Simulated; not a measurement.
# Thickness series of a Cu/BN/Cu junction, part 5 of 7

How fast does the current through Cu/BN/Cu fall with each added layer? Both electrodes are Cu fcc(111); the barrier is BN zinc blende(111) (whole bilayers). In the first transport cell, after relaxation, the nearest pair of electrode and barrier is Cu–N at 1.99 Å, along the normal, at the lower face and Cu–B at 2.50 Å, at a slant, at the upper one. All share a net of side 2.567 Å, which strains the lower electrode by +0.0 % and the barrier by +0.0 %, against typed lattice constants near PBE's. The first steps treat the bulk electrodes alone.

PBE DFT, plane waves, PAW files (the session's first sound run).

So far, transmission at the Fermi level (a spin, zone mean): step 4 (T(E) of the junction) 0.0267; step 5 (20 atoms, atomic planes in the barrier 4, gap between the …) 0.172; step 6 (22 atoms, atomic planes in the barrier 6, gap between the …) 0.0635.

## 7. Conductance on a fine mesh, 24 atoms

Level of this step: PBE DFT, plane waves, PAW files; ballistic transmission by layer matching between semi-infinite leads.

System of this step: Cu/BN/Cu. The cell holds 24 atoms: 16 Cu, 4 N and 4 B. Cell: a = 2.567 Å, b = 2.567 Å, c = 54.131 Å, α = 90.0°, β = 90.0°, γ = 120.0°. Regions: left electrode, 8 atoms (8 Cu); barrier, 8 atoms (4 N and 4 B); right electrode, 8 atoms (8 Cu). Vacuum lies along c.

Barrier layers are added or taken out in the middle, and the relaxed faces stay.

input.yaml

```yaml
crystal:
  lattice:
    - [2.567, 0.0, 0.0]
    - [-1.2835, 2.2230872115, 0.0]
    - [0.0, 0.0, 54.1312362874]
  atoms:
    - { symbol: Cu, position: [0.66666667, 0.33333333, 0.1293153543] }
    - { symbol: Cu, position: [0.0, 0.0, 0.1680107154] }
    - { symbol: Cu, position: [0.33333333, 0.66666667, 0.2067060766] }
    - { symbol: Cu, position: [0.66666667, 0.33333333, 0.2454014377] }
    - { symbol: Cu, position: [0.0, 0.0, 0.2840967988] }
    - { symbol: Cu, position: [0.33333333, 0.66666667, 0.3227921599] }
    - { symbol: Cu, position: [0.66666667, 0.33333333, 0.3614875211] }
    - { symbol: Cu, position: [0.0, 0.0, 0.3996727724] }
    - { symbol: "N", position: [0.0, 0.0, 0.4364847124] }
    - { symbol: B, position: [0.33333333, 0.66666667, 0.4446116706] }
    - { symbol: "N", position: [0.33333333, 0.66666667, 0.4750684617] }
    - { symbol: B, position: [0.66666667, 0.33333333, 0.4839503403] }
    - { symbol: "N", position: [0.66666667, 0.33333333, 0.5139791634] }
    - { symbol: B, position: [0.0, 0.0, 0.5228953561] }
    - { symbol: "N", position: [0.0, 0.0, 0.5530572413] }
    - { symbol: B, position: [0.33333333, 0.66666667, 0.5620842735] }
    - { symbol: Cu, position: [0.66666667, 0.33333333, 0.5992587825] }
    - { symbol: Cu, position: [0.0, 0.0, 0.6385124789] }
    - { symbol: Cu, position: [0.33333333, 0.66666667, 0.6772078401] }
    - { symbol: Cu, position: [0.66666667, 0.33333333, 0.7159032012] }
    - { symbol: Cu, position: [0.0, 0.0, 0.7545985623] }
    - { symbol: Cu, position: [0.33333333, 0.66666667, 0.7932939234] }
    - { symbol: Cu, position: [0.66666667, 0.33333333, 0.8319892846] }
    - { symbol: Cu, position: [0.0, 0.0, 0.8706846457] }
kpoints:
  mp_grid: { grid: [12, 12, 1] }
scf:
  occupations: { method: fermi_dirac, width: 0.1 }
  max_iter: 150
hamiltonian:
  xc: pbe
output:
  transmission:
    kmesh: [36, 36]
    e_range: [-0.26, 0.27]
    de: 0.0375
    leads: [[3, 4], [20, 21]]
```

On the command line:

```
dft run input.yaml --threads 4 --pin off --max-ram 12288MiB --backend cpu --events-out ev --progress --plain --runs-dir out
```

Numbers of over 12 decimals in the logs are rounded to 6 here.

What it wrote:

```text
[...]
Crystal: 24 atoms, lattice volume = 308.909 Å³
Basis set: ecut = 420 eV, 6187 PW (Γ)
Bands: 202, of which v1, the nominal top of the filled ones, is band 168 counted from 1 (167 counted from 0)
Symmetry: 6 space group operations
[...]
k-points: 19 of 144 (time reversal used)
[...]
channels       : 7.939815e-1 a spin
[...]
slowest decay  : 0.0755 /Å at (0.0833, 0.0000)
[...]
filled         : 55.6 meV under the level at which it is neutral
    channels       : 7.847222e-1 a spin
[...]
slowest decay  : 0.0690 /Å at (0.0833, 0.0000)
  junction   : crystal 0 to crystal 1, 13.63 to 39.10 Å
    transmission   : 2.548827e-2 a spin
[...]
resistance     : 2.7966e-2 Ω µm² beyond half of each lead's own
[key lines of the parts left out:]
SCF converged after 15 iterations
Free energy (F): -108168.614391 eV
Fermi energy:    10.991502 eV
```

Run time: 96 s. Hardware: 4 threads of Arm Neoverse V2, shared host; peak memory 1.9 GiB.

One spin. Transmission, zone mean against energy, zero at the Fermi level:

```
energy (eV)  transmission, zone mean
     -0.260                   0.0390
     -0.223                   0.0367
     -0.185                   0.0345
     -0.147                   0.0323
     -0.110                   0.0302
     -0.072                   0.0286
     -0.035                   0.0271
      0.003                   0.0255
      0.040                   0.0238
      0.077                   0.0217
      0.115                   0.0194
      0.152                   0.0179
      0.190                   0.0170
      0.228                   0.0160
      0.265                   0.0150
```

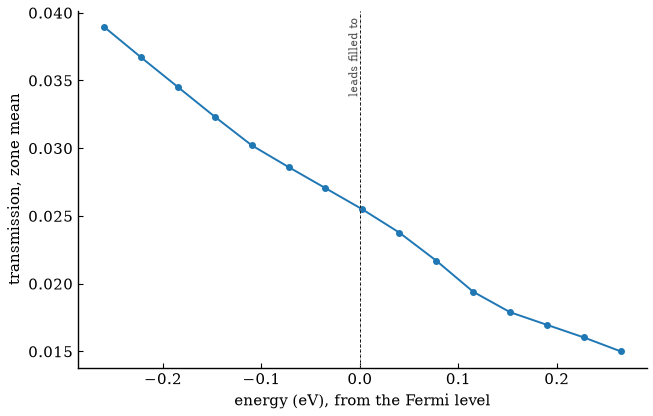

Transmission, zone mean, plotted against energy.

G = 3.5e13 S/m² (1/G = 0.0289 Ω µm²), 0.40 times the step before of this kind. The largest error estimate is 11 %, from the leads' distance from neutrality. In the worse lead the potential repeats within 25.4 meV, which the program flags as too much for a lead, so G carries that doubt.

## 8. Conductance on a fine mesh, atomic planes in the barrier 10, gap between the electrodes 12.91 Å

System of this step: Cu/BN/Cu. The cell holds 26 atoms: 16 Cu, 5 N and 5 B. Cell: a = 2.567 Å, b = 2.567 Å, c = 56.239 Å, α = 90.0°, β = 90.0°, γ = 120.0°. Regions: left electrode, 8 atoms (8 Cu); barrier, 10 atoms (5 N and 5 B); right electrode, 8 atoms (8 Cu). Vacuum lies along c.

Barrier layers are added or taken out in the middle, and the relaxed faces stay.

input.yaml

```yaml
crystal:
  lattice:
    - [2.567, 0.0, 0.0]
    - [-1.2835, 2.2230872115, 0.0]
    - [0.0, 0.0, 56.2393781402]
  atoms:
    - { symbol: Cu, position: [0.66666667, 0.33333333, 0.1244679481] }
    - { symbol: Cu, position: [0.0, 0.0, 0.1617128076] }
    - { symbol: Cu, position: [0.33333333, 0.66666667, 0.1989576671] }
    - { symbol: Cu, position: [0.66666667, 0.33333333, 0.2362025266] }
    - { symbol: Cu, position: [0.0, 0.0, 0.273447386] }
    - { symbol: Cu, position: [0.33333333, 0.66666667, 0.3106922455] }
    - { symbol: Cu, position: [0.66666667, 0.33333333, 0.347937105] }
    - { symbol: Cu, position: [0.0, 0.0, 0.3846909763] }
    - { symbol: "N", position: [0.0, 0.0, 0.4201230149] }
    - { symbol: B, position: [0.33333333, 0.66666667, 0.4279453329] }
    - { symbol: "N", position: [0.33333333, 0.66666667, 0.4572604464] }
    - { symbol: B, position: [0.66666667, 0.33333333, 0.4658093864] }
    - { symbol: "N", position: [0.66666667, 0.33333333, 0.4947125743] }
    - { symbol: B, position: [0.0, 0.0, 0.5032945422] }
    - { symbol: "N", position: [0.0, 0.0, 0.5321977302] }
    - { symbol: B, position: [0.33333333, 0.66666667, 0.5407796981] }
    - { symbol: "N", position: [0.33333333, 0.66666667, 0.5698109603] }
    - { symbol: B, position: [0.66666667, 0.33333333, 0.5784996127] }
    - { symbol: Cu, position: [0.0, 0.0, 0.6142806295] }
    - { symbol: Cu, position: [0.33333333, 0.66666667, 0.652062895] }
    - { symbol: Cu, position: [0.66666667, 0.33333333, 0.6893077545] }
    - { symbol: Cu, position: [0.0, 0.0, 0.726552614] }
    - { symbol: Cu, position: [0.33333333, 0.66666667, 0.7637974734] }
    - { symbol: Cu, position: [0.66666667, 0.33333333, 0.8010423329] }
    - { symbol: Cu, position: [0.0, 0.0, 0.8382871924] }
    - { symbol: Cu, position: [0.33333333, 0.66666667, 0.8755320519] }
kpoints:
  mp_grid: { grid: [12, 12, 1] }
scf:
  occupations: { method: fermi_dirac, width: 0.1 }
  max_iter: 150
hamiltonian:
  xc: pbe
output:
  transmission:
    kmesh: [36, 36]
    e_range: [-0.26, 0.27]
    de: 0.0375
    leads: [[3, 4], [22, 23]]
```

What it wrote:

```text
[...]
Crystal: 26 atoms, lattice volume = 320.939 Å³
Basis set: ecut = 420 eV, 6409 PW (Γ)
Bands: 207, of which v1, the nominal top of the filled ones, is band 172 counted from 1 (171 counted from 0)
Symmetry: 6 space group operations
[...]
k-points: 19 of 144 (time reversal used)
[...]
channels       : 7.939815e-1 a spin
[...]
slowest decay  : 0.0753 /Å at (0.0833, 0.0000)
[...]
filled         : 55.7 meV under the level at which it is neutral
    channels       : 7.847222e-1 a spin
[...]
slowest decay  : 0.0689 /Å at (0.0833, 0.0000)
  junction   : crystal 0 to crystal 1, 13.63 to 41.21 Å
    transmission   : 1.069854e-2 a spin
[...]
resistance     : 6.7971e-2 Ω µm² beyond half of each lead's own
[key lines of the parts left out:]
SCF converged after 16 iterations
Free energy (F): -108710.846529 eV
Fermi energy:    11.025522 eV
```

It took 95 s on 4 threads; peak memory 2 GiB; 6.1 min of CPU time.

One spin. Transmission, zone mean against energy, zero at the Fermi level:

```
energy (eV)  transmission, zone mean
     -0.260                   0.0192
     -0.223                   0.0177
     -0.185                   0.0163
     -0.147                   0.0149
     -0.110                   0.0134
     -0.072                   0.0125
     -0.035                   0.0116
      0.003                   0.0107
      0.040                  0.00973
      0.077                  0.00842
      0.115                  0.00711
      0.152                  0.00611
      0.190                  0.00564
      0.228                  0.00518
      0.265                  0.00467
```

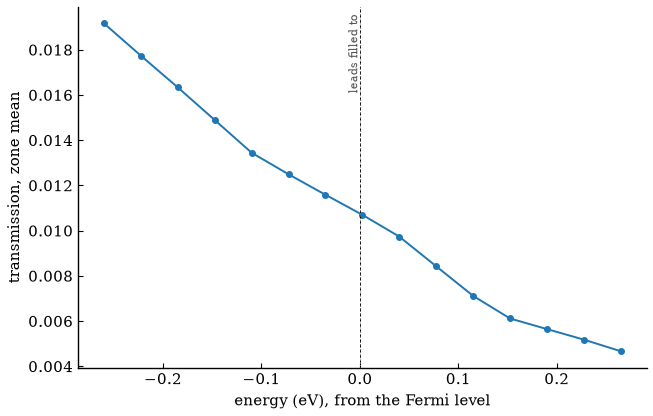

Transmission, zone mean against energy.

G = 1.5e13 S/m² (1/G = 0.0689 Ω µm²), 0.42 times the step before of this kind. The largest error estimate is 15 %, from the leads' distance from neutrality. In the worse lead the potential repeats within 25.7 meV, which the program flags as too much for a lead, so G carries that doubt.

## 9. Conductance, atomic planes in the barrier 12, gap between the electrodes 15.02 Å

System of this step: Cu/BN/Cu. The cell holds 28 atoms: 16 Cu, 6 N and 6 B. Cell: a = 2.567 Å, b = 2.567 Å, c = 58.348 Å, α = 90.0°, β = 90.0°, γ = 120.0°. Regions: left electrode, 8 atoms (8 Cu); barrier, 12 atoms (6 N and 6 B); right electrode, 8 atoms (8 Cu). Vacuum lies along c.

Barrier layers are added or taken out in the middle, and the relaxed faces stay.

input.yaml

```yaml
crystal:
  lattice:
    - [2.567, 0.0, 0.0]
    - [-1.2835, 2.2230872115, 0.0]
    - [0.0, 0.0, 58.347519993]
  atoms:
    - { symbol: Cu, position: [0.66666667, 0.33333333, 0.1199708231] }
    - { symbol: Cu, position: [0.0, 0.0, 0.1558699965] }
    - { symbol: Cu, position: [0.33333333, 0.66666667, 0.1917691699] }
    - { symbol: Cu, position: [0.66666667, 0.33333333, 0.2276683432] }
    - { symbol: Cu, position: [0.0, 0.0, 0.2635675166] }
    - { symbol: Cu, position: [0.33333333, 0.66666667, 0.29946669] }
    - { symbol: Cu, position: [0.66666667, 0.33333333, 0.3353658634] }
    - { symbol: Cu, position: [0.0, 0.0, 0.3707917883] }
    - { symbol: "N", position: [0.0, 0.0, 0.4049436395] }
    - { symbol: B, position: [0.33333333, 0.66666667, 0.4124833309] }
    - { symbol: "N", position: [0.33333333, 0.66666667, 0.4407392663] }
    - { symbol: B, position: [0.66666667, 0.33333333, 0.4489793264] }
    - { symbol: "N", position: [0.66666667, 0.33333333, 0.4768382194] }
    - { symbol: B, position: [0.0, 0.0, 0.485110114] }
    - { symbol: "N", position: [0.0, 0.0, 0.512969007] }
    - { symbol: B, position: [0.33333333, 0.66666667, 0.5212409016] }
    - { symbol: "N", position: [0.33333333, 0.66666667, 0.5490997946] }
    - { symbol: B, position: [0.66666667, 0.33333333, 0.5573716893] }
    - { symbol: "N", position: [0.66666667, 0.33333333, 0.5853540291] }
    - { symbol: B, position: [0.0, 0.0, 0.5937287537] }
    - { symbol: Cu, position: [0.33333333, 0.66666667, 0.6282169742] }
    - { symbol: Cu, position: [0.66666667, 0.33333333, 0.6646341366] }
    - { symbol: Cu, position: [0.0, 0.0, 0.70053331] }
    - { symbol: Cu, position: [0.33333333, 0.66666667, 0.7364324834] }
    - { symbol: Cu, position: [0.66666667, 0.33333333, 0.7723316568] }
    - { symbol: Cu, position: [0.0, 0.0, 0.8082308301] }
    - { symbol: Cu, position: [0.33333333, 0.66666667, 0.8441300035] }
    - { symbol: Cu, position: [0.66666667, 0.33333333, 0.8800291769] }
kpoints:
  mp_grid: { grid: [12, 12, 1] }
scf:
  occupations: { method: fermi_dirac, width: 0.1 }
  max_iter: 150
hamiltonian:
  xc: pbe
output:
  transmission:
    kmesh: [36, 36]
    e_range: [-0.26, 0.27]
    de: 0.0375
    leads: [[3, 4], [24, 25]]
```

What it wrote:

```text
[...]
Crystal: 28 atoms, lattice volume = 332.970 Å³
Basis set: ecut = 420 eV, 6669 PW (Γ)
Bands: 212, of which v1, the nominal top of the filled ones, is band 176 counted from 1 (175 counted from 0)
Symmetry: 6 space group operations
[...]
k-points: 19 of 144 (time reversal used)
[...]
channels       : 7.939815e-1 a spin
[...]
slowest decay  : 0.0753 /Å at (0.0833, 0.0000)
[...]
filled         : 55.7 meV under the level at which it is neutral
    channels       : 7.847222e-1 a spin
[...]
slowest decay  : 0.0689 /Å at (0.0833, 0.0000)
  junction   : crystal 0 to crystal 1, 13.63 to 43.32 Å
    transmission   : 4.409781e-3 a spin
[...]
resistance     : 1.6587e-1 Ω µm² beyond half of each lead's own
[key lines of the parts left out:]
SCF converged after 17 iterations
Free energy (F): -109253.088267 eV
Fermi energy:    11.059613 eV
```

Wall time 1.7 min (4 threads); peak memory 2.1 GiB; 6.7 min of CPU time.

One spin. Table of transmission, zone mean by energy, zero at the Fermi level:

```
energy (eV)  transmission, zone mean
     -0.260                  0.00986
     -0.223                  0.00889
     -0.185                  0.00796
     -0.147                  0.00700
     -0.110                  0.00599
     -0.072                  0.00542
     -0.035                  0.00490
      0.003                  0.00441
      0.040                  0.00389
      0.077                  0.00316
      0.115                  0.00251
      0.152                  0.00202
      0.190                  0.00181
      0.228                  0.00161
      0.265                  0.00140
```

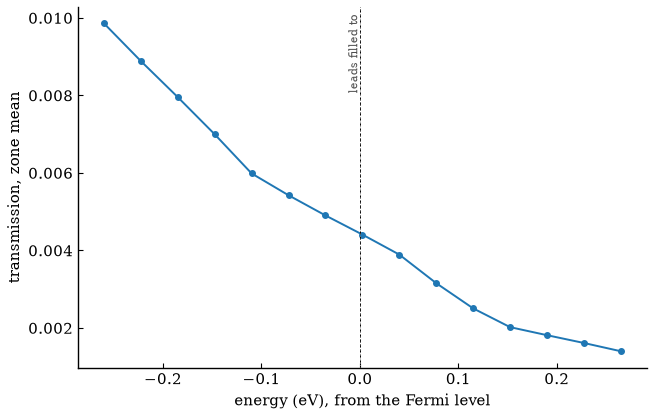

Transmission, zone mean, plotted against energy.

G = 6.0e12 S/m² (1/G = 0.167 Ω µm²), 0.41 times the step before of this kind. The largest error estimate is 20 %, from the leads' distance from neutrality. In the worse lead the potential repeats within 25.8 meV, which the program flags as too much for a lead, so G carries that doubt.

## 10. Conductance on a fine mesh, atomic planes in the barrier 14, gap between the electrodes 17.13 Å

System of this step: Cu/BN/Cu. The cell holds 30 atoms: 16 Cu, 7 N and 7 B. Its edges and angles: a = 2.567 Å, b = 2.567 Å, c = 60.456 Å, α = 90.0°, β = 90.0°, γ = 120.0°. Regions: left electrode, 8 atoms (8 Cu); barrier, 14 atoms (7 N and 7 B); right electrode, 8 atoms (8 Cu). Vacuum lies along c.

Barrier layers are added or taken out in the middle, and the relaxed faces stay.

input.yaml

```yaml
crystal:
  lattice:
    - [2.567, 0.0, 0.0]
    - [-1.2835, 2.2230872115, 0.0]
    - [0.0, 0.0, 60.4556618459]
  atoms:
    - { symbol: Cu, position: [0.66666667, 0.33333333, 0.1157873355] }
    - { symbol: Cu, position: [0.0, 0.0, 0.1504346733] }
    - { symbol: Cu, position: [0.33333333, 0.66666667, 0.185082011] }
    - { symbol: Cu, position: [0.66666667, 0.33333333, 0.2197293488] }
    - { symbol: Cu, position: [0.0, 0.0, 0.2543766866] }
    - { symbol: Cu, position: [0.33333333, 0.66666667, 0.2890240244] }
    - { symbol: Cu, position: [0.66666667, 0.33333333, 0.3236713621] }
    - { symbol: Cu, position: [0.0, 0.0, 0.3578619541] }
    - { symbol: "N", position: [0.0, 0.0, 0.3908229003] }
    - { symbol: B, position: [0.33333333, 0.66666667, 0.3980996761] }
    - { symbol: "N", position: [0.33333333, 0.66666667, 0.4253703023] }
    - { symbol: B, position: [0.66666667, 0.33333333, 0.4333230242] }
    - { symbol: "N", position: [0.66666667, 0.33333333, 0.4602104532] }
    - { symbol: B, position: [0.0, 0.0, 0.4681938997] }
    - { symbol: "N", position: [0.0, 0.0, 0.4950813287] }
    - { symbol: B, position: [0.33333333, 0.66666667, 0.5030647751] }
    - { symbol: "N", position: [0.33333333, 0.66666667, 0.5299522041] }
    - { symbol: B, position: [0.66666667, 0.33333333, 0.5379356505] }
    - { symbol: "N", position: [0.66666667, 0.33333333, 0.5648230795] }
    - { symbol: B, position: [0.0, 0.0, 0.5728065259] }
    - { symbol: "N", position: [0.0, 0.0, 0.5998130971] }
    - { symbol: B, position: [0.33333333, 0.66666667, 0.6078957877] }
    - { symbol: Cu, position: [0.66666667, 0.33333333, 0.6411813737] }
    - { symbol: Cu, position: [0.0, 0.0, 0.6763286379] }
    - { symbol: Cu, position: [0.33333333, 0.66666667, 0.7109759756] }
    - { symbol: Cu, position: [0.66666667, 0.33333333, 0.7456233134] }
    - { symbol: Cu, position: [0.0, 0.0, 0.7802706512] }
    - { symbol: Cu, position: [0.33333333, 0.66666667, 0.814917989] }
    - { symbol: Cu, position: [0.66666667, 0.33333333, 0.8495653267] }
    - { symbol: Cu, position: [0.0, 0.0, 0.8842126645] }
kpoints:
  mp_grid: { grid: [12, 12, 1] }
scf:
  occupations: { method: fermi_dirac, width: 0.1 }
  max_iter: 150
hamiltonian:
  xc: pbe
output:
  transmission:
    kmesh: [36, 36]
    e_range: [-0.26, 0.27]
    de: 0.0375
    leads: [[3, 4], [26, 27]]
```

What it wrote:

```text
[...]
Crystal: 30 atoms, lattice volume = 345.000 Å³
Basis set: ecut = 420 eV, 6905 PW (Γ)
Bands: 216, of which v1, the nominal top of the filled ones, is band 180 counted from 1 (179 counted from 0)
Symmetry: 6 space group operations
[...]
k-points: 19 of 144 (time reversal used)
[...]
channels       : 7.939815e-1 a spin
[...]
slowest decay  : 0.0753 /Å at (0.0833, 0.0000)
[...]
filled         : 55.7 meV under the level at which it is neutral
    channels       : 7.847222e-1 a spin
[...]
slowest decay  : 0.0689 /Å at (0.0833, 0.0000)
  junction   : crystal 0 to crystal 1, 13.63 to 45.43 Å
    transmission   : 1.761308e-3 a spin
[...]
resistance     : 4.1442e-1 Ω µm² beyond half of each lead's own
[key lines of the parts left out:]
SCF converged after 17 iterations
Free energy (F): -109795.334104 eV
Fermi energy:    11.092947 eV
```

Wall time 2 min (4 threads); peak memory 2.2 GiB.

G = 2.4e12 S/m² (1/G = 0.415 Ω µm²), 0.40 times the step before of this kind. The largest error estimate is 24 %, from the leads' distance from neutrality. In the worse lead the potential repeats within 25.8 meV, which the program flags as too much for a lead, so G carries that doubt.

(Part 5 of 7 ends here.)

[Logs are printed without paths, hosts, clocks, repeated set-up lines and the standing remarks that a program may print on its own settings, such as how far it seeks lower states.]

[Hosts, paths, dates, database ids (printed as entryN), source tags and the programs' standing remarks are cut or masked in the printed files.]
